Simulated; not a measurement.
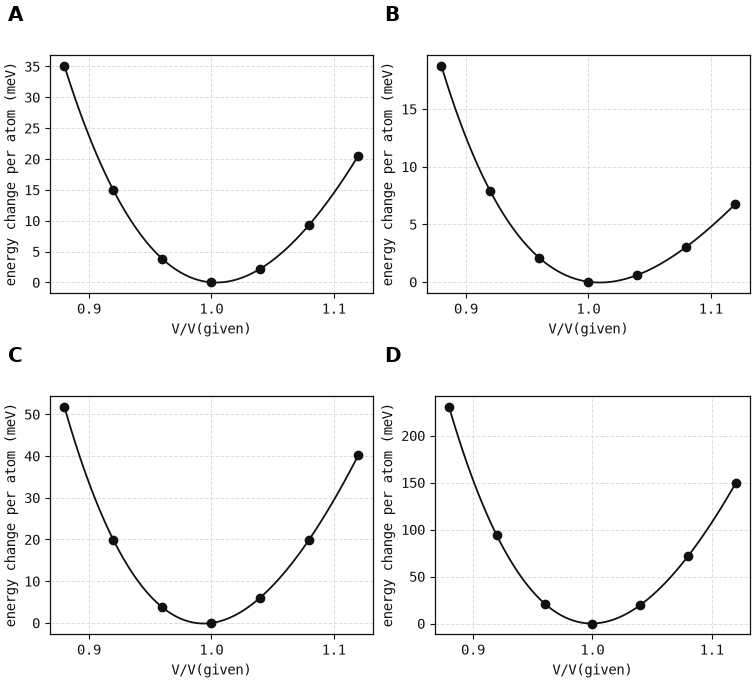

Each panel shows the energy change per atom against V/V(given) for one of these solids: Cd, Im-3m (No. 229), 28.5 Å³/atom; F, C2/c (No. 15), 25.0 Å³/atom; Os, Fd-3m (No. 227), 22.3 Å³/atom; Si, P6/mmm (No. 191), 16.6 Å³/atom.

Calculation: plane-wave DFT, scalar-relativistic PAW made under PBE with cores redone for the functional, no dispersion; the given relaxed cell is scaled uniformly, energy at zero smearing counts from the unscaled cell, pressure at the given Fermi-Dirac smearing is positive in compression. Level: BLYP, no spin polarisation.

Which panel belongs to which solid?

Answer. A is F (energy change per atom from 0.00 meV to 35.05 meV, V0 25.08 Å³/atom, B0 23.6 GPa); B is Cd (energy change per atom from 0.00 meV to 18.73 meV, V0 28.77 Å³/atom, B0 8.59 GPa); C is Si (energy change per atom from 0.00 meV to 51.74 meV, V0 16.55 Å³/atom, B0 60.8 GPa); D is Os (energy change per atom from 0 meV to 230 meV, V0 22.31 Å³/atom, B0 182 GPa).

For F, limits of the calculation: bonds stretch with the cell, so the curve is stiffer than the relaxed crystal; no dispersion: the cell expands far past the measured one.

Timing: 28 timed runs behind this (BLYP equation of state) needed 0.84 to 3.6 s of wall time each (median 1.5 s), on 2 threads of Arm Neoverse V2 (where recorded). Some hosts were shared with other jobs. The program was a development build.
